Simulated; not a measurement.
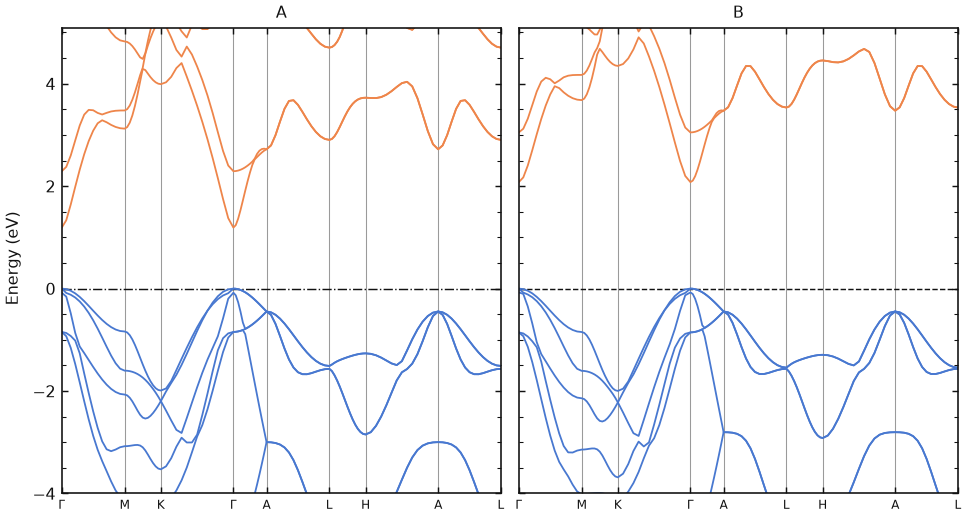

Band structures of two compounds with space group P6_3mc and 4 atoms in the cell that differ in one element, each in its own cell. Zero is the valence-band top, or the Fermi level for a metal. DFT, PBE, PAW with the program's default frozen-core files, scalar-relativistic, no spin polarisation.

Question: Which panel is which compound? They are ZnS and ZnSe.

Answer: A is ZnSe; B is ZnS. Gaps along the path: ZnS 2.08 eV (direct), at 20.2 Å³ per atom; ZnSe 1.19 eV (direct), at 23.6 Å³ per atom. Going from S to the heavier Se narrows the gap by 0.89 eV.

Of two timed runs behind this (inputs of 4 atoms), the shorter needed 59 s of wall time and the longer 80 s, on one thread of Arm Neoverse V1. The hosts were shared, so the times are rough. The program was a development build.
